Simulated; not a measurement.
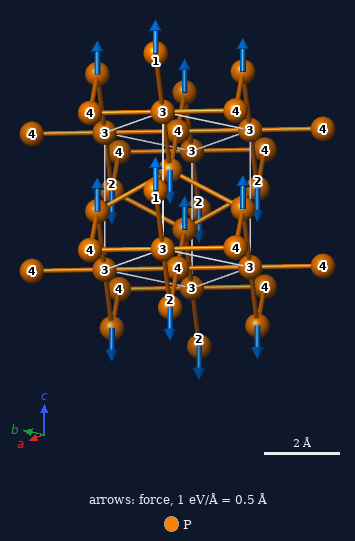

Starting geometry of crystalline P (a generated structure, set up in Cmme) (coarse preliminary run) with the computed forces as blue arrows. Style: ball-and-stick. Shown: the cell of the calculation, from a free direction.

Method: DFT PBE, scalar-relativistic, plane waves, PAW. (plane-wave cutoff 420 eV; k-point mesh 6 × 6 × 6; occupations gaussian; smearing width 0.1 eV; no spin polarisation; cell and atoms relaxed; force threshold 0.04 eV/Å; at most 70 steps)

### What follows when this structure is relaxed?

It isn't relaxed: the largest force vector, on P atoms, is 1.84 eV/Å. The atoms end up moving mostly along the starting forces (cosine between the two patterns 1.00). After 10 accepted moves (12 points after the start) the energy has fallen by 3.445 eV per cell of the calculation. The largest force component goes from 1.8 to 0.0002 eV/Å. The pressure goes from 44.30 to −0.20 GPa. The SCF was repeated twice at an unchanged geometry on a basis and grid sized afresh for the cell, which shifted the energy by 56.7 meV per cell of the calculation at most. The largest moves relative to the cell, 0.50 Å, are those of P1 and P2. P1 goes along +c. The drawn cell changes as follows: a = b 3.974 → 4.229 Å (+6.4 %), c 3.724 → 3.445 Å (−7.5 %), γ 120.7° → 108.6°; the volume changes by +15.4 %. Among the contacts that change: P1–P3 2.933 → 3.464 Å, P1–P3 (another image) 2.957 → 2.432 Å, P3–P4 1.966 → 2.466 Å, P1–P3 (another image) 2.176 → 2.432 Å. Among the angles between lasting bonds that change: P2–P1–P2 122.6° → 180.0°, P2–P1–P3 107.0° → 90.0°, P3–P1–P4 105.1° → 89.8°. The space group (tolerance 0.01 Å) goes from Cmme (No. 67) to Cmmm (No. 65). The run took 34 s on 1 thread of Arm Neoverse V1 (shared host), peak memory 0.32 GiB.
